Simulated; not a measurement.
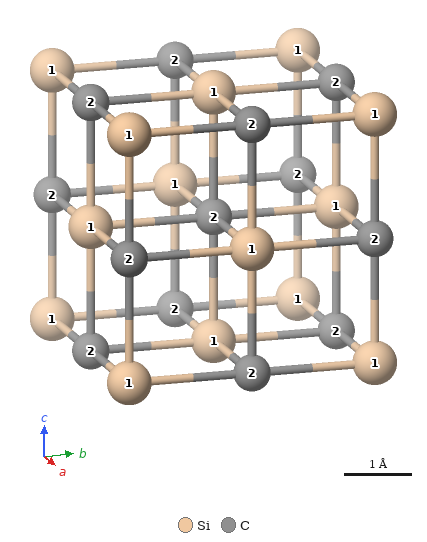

Figure 1. The input geometry (ball-and-stick view of the cell 4 times as large as that of the calculation, set on its symmetry axes, seen slightly off an axis; atoms are numbered from 1 in the order of the input). Near neighbours in the crystal (not all of them lie inside the picture): Si has 6 C at 1.94 Å; C has 6 Si at 1.94 Å.

**Band-structure calculation of SiC**

- system: SiC (2 atoms in the cell)
- method: DFT, PBE, all-electron LAPW, scalar-relativistic, no spin polarisation

Its volume is 0.88 times that of the source entry. It belongs to a series of runs on one base structure; here: volume scaled by 0.88, LAPW. Figures and captions count atoms from 1; the log counts them from 0 in places.

The program's output:
```
Si: projections on atomic orbitals take those of the free atom 1s2 2s2 2p6 3s2 3p2, of charge +0.00 (hamiltonian.pseudopotentials.projection_atoms)
C: projections on atomic orbitals take those of the free atom 1s2 2s2 2p2, of charge +0.00 (hamiltonian.pseudopotentials.projection_atoms)
LAPW: plane waves up to 9.260 Å⁻¹, error target 1.0e-3 eV per atom; small_component_spin mean_spin; C in spheres of 0.918 Å, 6 of its electrons in bands, Dirac shells []; Si in spheres of 1.026 Å, 12 of its electrons in bands, Dirac shells [] (how accurate: hamiltonian.pseudopotentials.lapw.basis_error, Limitations)
Engine: dft, x86_64-unknown-linux-gnu
Pseudopotentials: kind: all_electron
Pseudopotential: Si, LAPW, valence charge 12, lapw/all_electron/scalar/gaussian/Si, Koelling and Harmon's equation, gaussian nucleus
Pseudopotential: C, LAPW, valence charge 6, lapw/all_electron/scalar/gaussian/C, Koelling and Harmon's equation, gaussian nucleus
Functional definition: PBE
  parameter kappa = 0.804
  parameter beta = 0.06672455060314922
  exchange = pbe_x(kappa = kappa, mu = beta*pi^2/3)
  correlation = pbe_c(beta = beta)
Crystal: 2 atoms, lattice volume = 14.681 Å³
Basis set: ecut = 326.72873305306814 eV, 181 PW (Γ), exchange–correlation at level 2
Bands: 13, of which v1, the nominal top of the filled ones, is band 9 counted from 1 (8 counted from 0)
Symmetry: 48 space group operations
Space group: Fm-3m (ITA 225), of the structure as read, at distance tolerance 2.4e-5 Å
k-points: 165 of 4913
Non-local potential: Si, projectors of the file, none
Non-local potential: C, projectors of the file, none
Initial density: superposition of atomic densities (chi_scale 0.1, normalization cell, long waves kept (reshape's long-wave potential 0.00 eV rms))
Initial wavefunctions: plane waves of lowest kinetic energy (no species holds an atomic orbital)
Functional: x = pbe(κ = 0.804, μ = 0.2195149727645171), c = pbe(β = 0.06672455060314922)
iter 1 solved again at ethr=1.87e-2 eV; its pass at ethr=1.00e-1 eV (dr2=3.36e0 eV) is discarded
SCF iter   1: F=—  HF=-8929.437575 eV  |F-HF|=—  |Δ(HF+E_count)|=         —  Δρ=1.54e-1  dr2=3.36e0  ethr=1.87e-2  ⟨swp⟩=2.0  Hψ=16073  notcnv=0
preconditioner: auto → none  [insulator: Δε(μ)=1.811 eV  Ē_g=17.073 eV  σ=0.050 eV  W_gap=1.00  n_scr=8 (ndim 8)  ℏωp=27.4 eV  f_vac=0.000  D(μ)=0.00/eV (n_scr^D=0)  ε∞_Penn≈3.6]
iter 2 solved again at ethr=1.26e-4 eV; its pass at ethr=1.87e-2 eV (dr2=2.26e-2 eV) is discarded
SCF iter   2: F=—  HF=-8927.846318 eV  |F-HF|=—  |Δ(HF+E_count)|=    1.59e0  Δρ=2.13e-2  dr2=2.28e-2  ethr=1.26e-4  ⟨swp⟩=2.5  Hψ=11502  notcnv=0  defer=1
SCF iter   3: F=—  HF=-8927.825799 eV  |F-HF|=—  |Δ(HF+E_count)|=         —  Δρ=1.20e-2  dr2=1.04e-2  ethr=1.26e-4  ⟨swp⟩=2.7  Hψ=6549  notcnv=0
the basis was enlarged: its passes take 132.0 KiB over the memory plan, 1 of 1 planned eigensolver slots
SCF iter   4: F=—  HF=-8927.827458 eV  |F-HF|=—  |Δ(HF+E_count)|=   1.66e-3  Δρ=1.01e-3  dr2=7.95e-5  ethr=5.78e-5  ⟨swp⟩=2.0  Hψ=5847  notcnv=0  defer=1
SCF iter   5: F=—  HF=-8927.827481 eV  |F-HF|=—  |Δ(HF+E_count)|=   2.30e-5  Δρ=1.68e-4  dr2=2.69e-6  ethr=4.41e-7  ⟨swp⟩=2.0  Hψ=5735  notcnv=0
SCF iter   6: F=—  HF=-8927.827481 eV  |F-HF|=—  |Δ(HF+E_count)|=   4.08e-7  Δρ=1.83e-5  dr2=1.94e-8  ethr=1.49e-8  ⟨swp⟩=2.1  Hψ=5751  notcnv=0
SCF iter   7: F=-8927.827481 eV  HF=-8927.827481 eV  |F-HF|=3.46e-10  |Δ(HF+E_count)|=   3.35e-8  Δρ=3.09e-6  dr2=4.71e-10  ethr=1.08e-10  ⟨swp⟩=3.0  Hψ=6283  notcnv=0
SCF 1 converged in 7 iterations: F = -8927.827481 eV  dr2 = 4.71e-10
NSCF: frozen V_eff on 57 k-points
SCF converged after 7 iterations
Free energy (F): -8927.827481 eV
Harris-Foulkes:  -8927.827481 eV  (|F-HF|=3.46e-10)
Internal energy: -8927.826927 eV  (E = F + TS)
E sigma→0 (E₀):  -8927.827204 eV
Entropy (-TS):   -0.000554 eV (-0.277 meV/atom)
Fermi energy:    18.226899 eV
--- Per-component energies (eV) ---
  E_band       = -1082.726452
  E_kinetic    = 8956.931087
  E_xc         = -721.496950
  E_electrostatic = -17163.261065  (all electrons and nuclei)
  E_smearing   = -0.000554  (= −TS)
  E_closure    = 0.000000  (closes the sum)
  E_atoms      = -8914.489707  (free atoms, spherical and without spin; not in F)
  Σ components = -8927.827481   (vs F -8927.827481, Δ=0.00e0)
  Basis errors (estimates in eV, not in F): energy 4.4e-4 per atom: plane waves 4.2e-4 (2.5e-4 summed), levels above the bands 1.2e-92, relativity 2.4e-8, radial functions 1.5e-5, core shells 2.7e-14; eigenvalues (radial functions only) 1.9e-5; not estimated: angular momenta, meshes, grids; target (lapw.basis_error) 1.0e-3; muffin-tin radii C 0.918 Å, Si 1.026 Å
--- Forces (eV/Å), atoms counted from 1 ---
  atom   1  Si    -0.00000000     0.00000000    -0.00000000
  atom   2  C      0.00000000    -0.00000000     0.00000000
  max |Σ_I F_I| component: 3.45e-31 eV/Å
--- Stress (GPa, compression-positive) ---
       41.928407       0.000000       0.000000
        0.000000      41.928407       0.000000
        0.000000       0.000000      41.928407
  P = ⅓ Tr σ = 41.9284 GPa (419.284 kbar)
--- Band table (eV; the first three rows and the last of 165) ---
  k-point 0: bands = ["-246.1369", "-117.0007", "-73.0517", "-73.0517", "-73.0517", "-1.8198", "18.1373", "18.1373", "18.1373", "27.0924", "27.0924", "27.0924", "27.9159"]
  k-point 1: bands = ["-246.1369", "-117.0007", "-73.0520", "-73.0517", "-73.0517", "-1.7283", "17.6306", "18.0666", "18.0666", "26.9054", "27.2704", "27.2704", "28.1353"]
  k-point 2: bands = ["-246.1369", "-117.0006", "-73.0528", "-73.0519", "-73.0519", "-1.4546", "16.3246", "17.8780", "17.8780", "26.4257", "27.6298", "27.6298", "28.8105"]
  k-point 164: bands = ["-246.1369", "-116.9993", "-73.0575", "-73.0571", "-73.0549", "6.5031", "8.9901", "9.5138", "10.9061", "23.4848", "27.1239", "27.5972", "29.1859"]
--- Löwdin populations: 2 sites ---
  site symbol       q [e]
     0     Si     12.7743
     1      C      7.1072
  spilling = 0.005924 (of n_electrons = 20.000000)
```

File dos.tsv:
```
# E-E_F[eV]	g_bin_mean(E)[states/eV]	N(E)
# format = dft-dos/2
# fermi_ev = 18.226899
# fermi_mp_grid = 17 17 17
# fermi_mp_shift = 0 0 0
# tetrahedron_fermi_ev = 18.137400
# g_bin_mean(E): the states in a bin one row spacing wide, centred on E, divided by that spacing. States that the method places at a single energy (under output.dos.method: tetrahedron, those of a tetrahedron whose four corners have one energy) are counted whole in the row whose bin holds that energy (on the edge of two bins, in the lower row). The sum of g_bin_mean over a run of rows, times the row spacing, is the number of states from half a spacing under the first of them to half a spacing over the last (a plain sum, not the trapezoid rule).
-14.000000	3.798346e-1	1.132217e1
-13.800000	3.705426e-1	1.139798e1
-13.600000	3.436114e-1	1.146925e1
-13.400000	3.301832e-1	1.153628e1
-13.200000	3.260210e-1	1.160214e1
-13.000000	3.133874e-1	1.166583e1
-12.800000	3.047368e-1	1.172782e1
-12.600000	3.014695e-1	1.178769e1
-12.400000	3.578639e-1	1.185295e1
-12.200000	3.950588e-1	1.192951e1
-12.000000	3.074273e-1	1.200341e1
-11.800000	2.132647e-1	1.205184e1
-11.600000	1.710841e-1	1.208986e1
-11.400000	1.827898e-1	1.212504e1
-11.200000	2.031291e-1	1.216362e1
-11.000000	2.260434e-1	1.220617e1
-10.800000	2.749668e-1	1.225557e1
-10.600000	3.413244e-1	1.231725e1
-10.400000	3.881980e-1	1.239065e1
-10.200000	4.864087e-1	1.247576e1
-10.000000	5.981904e-1	1.258911e1
-9.800000	5.540321e-1	1.270199e1
-9.600000	5.737827e-1	1.281763e1
-9.400000	4.750236e-1	1.292274e1
-9.200000	3.933829e-1	1.300856e1
-9.000000	3.842818e-1	1.308509e1
-8.800000	4.037431e-1	1.316306e1
-8.600000	4.825859e-1	1.325141e1
-8.400000	4.646641e-1	1.334779e1
-8.200000	4.580758e-1	1.343939e1
-8.000000	4.562183e-1	1.353075e1
-7.800000	4.691470e-1	1.362329e1
-7.600000	4.798742e-1	1.371889e1
-7.400000	4.663653e-1	1.381330e1
-7.200000	4.752245e-1	1.390679e1
-7.000000	5.011609e-1	1.400423e1
-6.800000	5.080813e-1	1.410548e1
-6.600000	5.150872e-1	1.420775e1
-6.400000	5.323031e-1	1.431216e1
-6.200000	5.429149e-1	1.441972e1
-6.000000	5.702831e-1	1.453039e1
-5.800000	5.824855e-1	1.464713e1
-5.600000	5.857451e-1	1.476368e1
-5.400000	6.171493e-1	1.488234e1
-5.200000	6.774727e-1	1.501225e1
-5.000000	7.316662e-1	1.515230e1
-4.800000	7.847391e-1	1.530597e1
-4.600000	7.563533e-1	1.546102e1
-4.400000	7.408270e-1	1.561038e1
-4.200000	7.220438e-1	1.575640e1
-4.000000	7.217371e-1	1.590042e1
-3.800000	7.120602e-1	1.604443e1
-3.600000	6.909905e-1	1.618476e1
-3.400000	6.788355e-1	1.632141e1
-3.200000	6.754734e-1	1.645694e1
-3.000000	6.635755e-1	1.659097e1
-2.800000	6.521363e-1	1.672228e1
-2.600000	6.490330e-1	1.685229e1
-2.400000	6.403094e-1	1.698172e1
-2.200000	6.175285e-1	1.710736e1
-2.000000	6.161835e-1	1.722998e1
-1.800000	6.151901e-1	1.735411e1
-1.600000	5.811616e-1	1.747434e1
-1.400000	4.810172e-1	1.758190e1
-1.200000	4.112572e-1	1.766965e1
-1.000000	3.676847e-1	1.774743e1
-0.800000	3.271563e-1	1.781681e1
-0.600000	2.995690e-1	1.787960e1
-0.400000	2.679934e-1	1.793536e1
-0.200000	1.884393e-1	1.798683e1
0.000000	1.219604e-2	1.800068e1
0.200000	3.336159e-2	1.800503e1
0.400000	5.135540e-2	1.801367e1
0.600000	6.894169e-2	1.802562e1
0.800000	9.078083e-2	1.804164e1
1.000000	1.095969e-1	1.806160e1
1.200000	1.314622e-1	1.808567e1
1.400000	1.557701e-1	1.811433e1
1.600000	1.769396e-1	1.814792e1
1.800000	1.932369e-1	1.818477e1
2.000000	2.196633e-1	1.822569e1
2.200000	2.589796e-1	1.827331e1
2.400000	2.964585e-1	1.832930e1
2.600000	3.176966e-1	1.839083e1
2.800000	3.425236e-1	1.845670e1
3.000000	3.717798e-1	1.852805e1
3.200000	4.034319e-1	1.860551e1
3.400000	4.390289e-1	1.868962e1
3.600000	4.763580e-1	1.878122e1
3.800000	5.150815e-1	1.888017e1
4.000000	5.674116e-1	1.898796e1
4.200000	6.573605e-1	1.910862e1
4.400000	8.322153e-1	1.925757e1
4.600000	8.248727e-1	1.942690e1
4.800000	6.876631e-1	1.958098e1
5.000000	5.252065e-1	1.970233e1
5.200000	4.566386e-1	1.979808e1
5.400000	4.190528e-1	1.988583e1
5.600000	3.920318e-1	1.996670e1
5.800000	3.678478e-1	2.004224e1
6.000000	3.982555e-1	2.011700e1
6.200000	4.380431e-1	2.020261e1
6.400000	4.633767e-1	2.029107e1
6.600000	5.485927e-1	2.039281e1
6.800000	6.666140e-1	2.051044e1
7.000000	7.727326e-1	2.065782e1
7.200000	9.319139e-1	2.082276e1
7.400000	1.246102e0	2.104033e1
7.600000	1.244947e0	2.130128e1
7.800000	1.057768e0	2.153480e1
8.000000	7.615419e-1	2.171123e1
```

File populations.tsv:
```
# site	symbol	l	j	q
# orbitals = lowdin
# n_electrons = 20.000000
# spilling = 0.005924
# projection_atom_Si: 1s2 2s2 2p6 3s2 3p2
# projection_atom_C: 1s2 2s2 2p2
0	Si	0_1S	-	1.999733
0	Si	0_2S	-	1.978055
0	Si	0_3S	-	0.759152
0	Si	1_2P	-	5.991893
0	Si	1_3P	-	2.045497
1	C	0_1S	-	1.992056
1	C	0_2S	-	1.169824
1	C	1_2P	-	3.945318
```

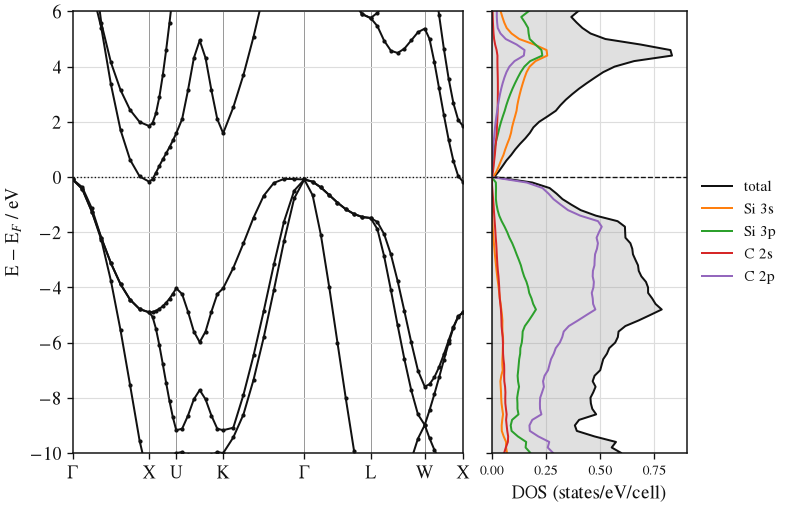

Figure 2. Band structure along Γ–X–U–K–Γ–L–W–X and density of states (projected on atomic shells), with energies from the Fermi level. Bands cross the Fermi level: a metal at this level of theory.

The run was set up as follows.

Input file:
```yaml
crystal:
  lattice:
    - [0.0, 1.94346605, 1.94346605]
    - [1.94346605, 0.0, 1.94346605]
    - [1.94346605, 1.94346605, 0.0]
  atoms:
    - { symbol: Si, position: [0.0, 0.0, 0.0] }
    - { symbol: C, position: [0.5, 0.5, 0.5] }
kpoints:
  mp_grid: { grid: [17, 17, 17] }
  band_path:
    path:
      - [0.0, 0.0, 0.0]
      - [0.5, 0.0, 0.5]
      - [0.625, 0.25, 0.625]
      - [0.375, 0.375, 0.75]
      - [0.0, 0.0, 0.0]
      - [0.5, 0.5, 0.5]
      - [0.5, 0.25, 0.75]
      - [0.5, 0.0, 0.5]
    npoints: 8
scf:
  occupations: { method: fermi_dirac, width: 0.05 }
hamiltonian:
  xc: pbe
  pseudopotentials: { kind: all_electron, lapw: { basis_error: 0.001 } }
output:
  forces: true
  stress: true
  eigenvalues: true
  populations: true
  dos: { projected: true, de: 0.2, e_range: [-14, 8] }
```

Command:
```bash
dft run input.yaml --threads 1 --pin off --max-ram 2048MiB --backend cpu --events-out ev --progress --plain --runs-dir out
```

Results in brief:

| quantity | value |
| --- | --- |
| outcome | converged |
| space group (tolerance 0.01 Å) | Fm-3m (225) |
| electrons in bands | 18 |
| free energy | −8927.8275 eV |
| Fermi energy | 18.227 eV |
| pressure | 41.93 GPa |
| electronic character | metal |
| largest force (length of the vector) | under 0.001 eV/Å |
| hardware | 1 thread of Intel Xeon (Granite Rapids), 64 GiB of memory available, shared host |
| wall time | 7.8 s |
| peak memory | 0.39 GiB |

Remarks:

The cell is under a pressure of 42 GPa at this level, so it is not at its volume of zero pressure.
